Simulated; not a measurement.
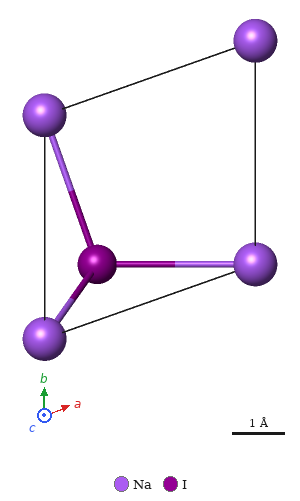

Starting frame of a dynamics run of a 2-atom cell of NaI (built on the zincblende type). A ball-and-stick model of the reduced simulation cell, seen along the c axis. Bonds to atoms that aren't drawn are left out. Lengths and directions refer to the drawn axes.

The calculation used DFT, r2SCAN, plane waves, PAW.

The input:
```yaml
crystal:
  lattice:
    - [0.0, 3.5431917152, 3.5431917152]
    - [3.5431917152, 0.0, 3.5431917152]
    - [3.5431917152, 3.5431917152, 0.0]
  atoms:
    - { symbol: Na, position: [0.0, 0.0, 0.0] }
    - { symbol: I, position: [0.25, 0.25, 0.25] }
kpoints:
  mp_grid: { grid: [4, 4, 4] }
hamiltonian:
  xc: r2scan
scf:
  occupations: { method: fermi_dirac, width: 0.19 }
md:
  ensemble: nvt_langevin
  temperature: 2200
  timestep: 3.0
  n_steps: 40
  initial_velocities: maxwell_boltzmann
  seed: 109
```

Command:
```bash
dft run input.yaml --threads 4 --pin off --max-ram 3686MiB --backend cpu --events-out ev --progress --plain --runs-dir out
```

> Predict how the run goes.

The mean temperature in the second half is 1748 K (standard deviation 380 K). The potential energy still changes at the end, so equilibrium isn't shown. The potential energy in the second half lies on average 152 meV per atom above the first frame. In the second half of the run the atoms are, in the root-mean-square, this far from where they began (common drift taken out): Na 0.58 Å, I 0.58 Å. The run lasts only 120 fs, too short to tell vibration from diffusion.

Along the run (each row but the first and the last is the mean over the interval that it begins):

```json
{"time (fs)": "0.0", "potential energy (meV/atom)": "0.0", "T (K)": "1100"}
{"time (fs)": "18.0", "potential energy (meV/atom)": "59.1", "T (K)": "1102"}
{"time (fs)": "36.0", "potential energy (meV/atom)": "91.5", "T (K)": "1317"}
{"time (fs)": "54.0", "potential energy (meV/atom)": "141.2", "T (K)": "1687"}
{"time (fs)": "72.0", "potential energy (meV/atom)": "202.0", "T (K)": "1354"}
{"time (fs)": "90.0", "potential energy (meV/atom)": "133.0", "T (K)": "1763"}
{"time (fs)": "108.0", "potential energy (meV/atom)": "103.5", "T (K)": "2158"}
```

The paths of the atoms:

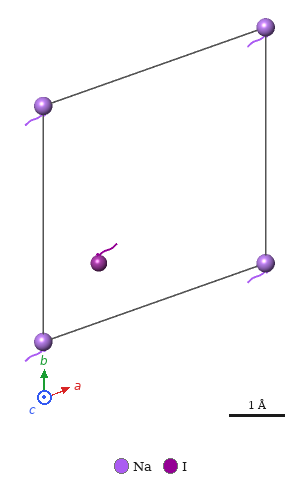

Cost: 99 s on 4 threads of Intel(R) Xeon(R) Platinum 8375C CPU @ 2.90GHz (Ice Lake) (shared host), peak memory 0.81 GiB.
